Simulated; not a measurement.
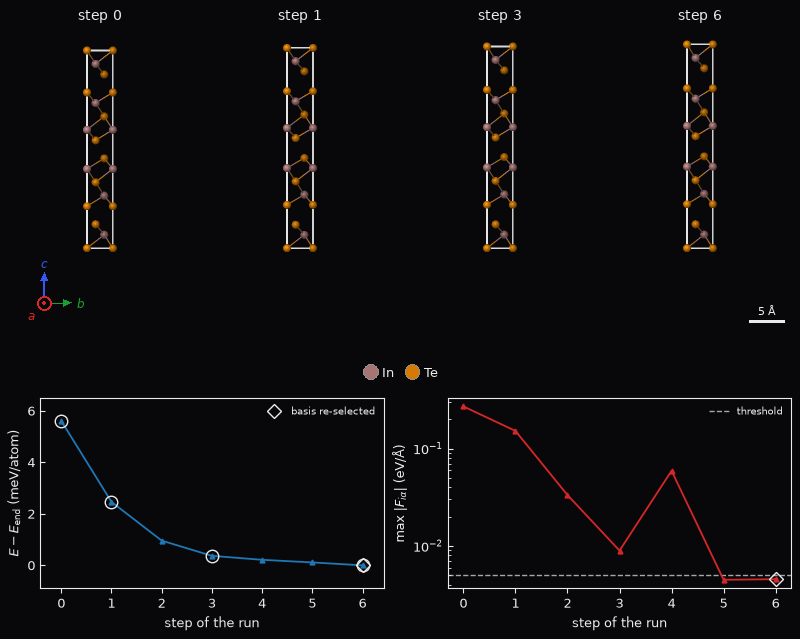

Frames of a relaxation of crystalline In$_{2}$Te$_{3}$ (built on the tetradymite host type), marked on the history of the run. The picture is a ball-and-stick view of the conventional cell (3 times the calculation's cell), seen along the a axis. Lengths and directions refer to the drawn axes.

The calculation used DFT, r2SCAN+rVV10, plane waves, PAW.

Input
```yaml
crystal:
  lattice:
    - [2.1431836453, 1.2373676545, 9.4582634362]
    - [-2.1431836453, 1.2373676545, 9.4582634362]
    - [0.0, -2.4747353091, 9.4582634362]
  atoms:
    - { symbol: In, position: [0.5989454508, 0.5989454508, 0.5989454508] }
    - { symbol: In, position: [0.4010545492, 0.4010545492, 0.4010545492] }
    - { symbol: Te, position: [0.7877761737, 0.7877761737, 0.7877761737] }
    - { symbol: Te, position: [0.2122238263, 0.2122238263, 0.2122238263] }
    - { symbol: Te, position: [0.0, 0.0, 0.0] }
kpoints:
  mp_grid: { grid: [6, 6, 6] }
hamiltonian:
  xc: r2scan
  dispersion: rvv10
scf:
  occupations: { method: fermi_dirac, width: 0.02 }
relax:
  f_tol: 0.005
  cell: {}
```

Command:
```bash
dft run input.yaml --threads 2 --pin off --max-ram 29491MiB --backend cpu --events-out ev --progress --plain --runs-dir out
```

Q: What happens along the run?

A: The largest moves relative to the cell, 0.11 Å, are those of Te3 and Te4. Te4 goes along +c. By element the largest moves are Te 0.11 Å, In 0.03 Å. Cell: a = b 4.286 → 4.274 Å (−0.3 %), c 28.375 → 29.255 Å (+3.1 %). Volume +2.5 %. Near-neighbour distances that change, for instance: In1–Te4 2.902 → 2.881 Å, In1–Te5 3.133 → 3.145 Å. The space group stays R-3m (No. 166). After 5 accepted moves (6 points after the start) the energy has fallen by 5.6 meV per atom. The largest force component goes from 0.27 to 0.0046 eV/Å. Pressure: 0.21 GPa at the start and 0.01 GPa at the end. The SCF was repeated once at an unchanged geometry on a basis and grid sized afresh for the cell, which shifted the energy by 0.1 meV per atom at most. From step 0 to 1: Te atoms move most (0.12 Å), volume +2.3 %, energy −3.1 meV per atom. From step 1 to 3: Te atoms move most (0.03 Å), volume −0.2 %, energy −2.1 meV per atom. From step 3 to 6: Te atoms move most (0.02 Å), volume +0.5 %, energy −0.4 meV per atom.

The r2SCAN+rVV10 relaxation behind this (5 atoms in its input) took 1.7 min on 2 threads of AMD EPYC 7R13 (Zen 3), with a peak memory of 1.2 GiB. The machine was shared with other jobs. The program was a development build.
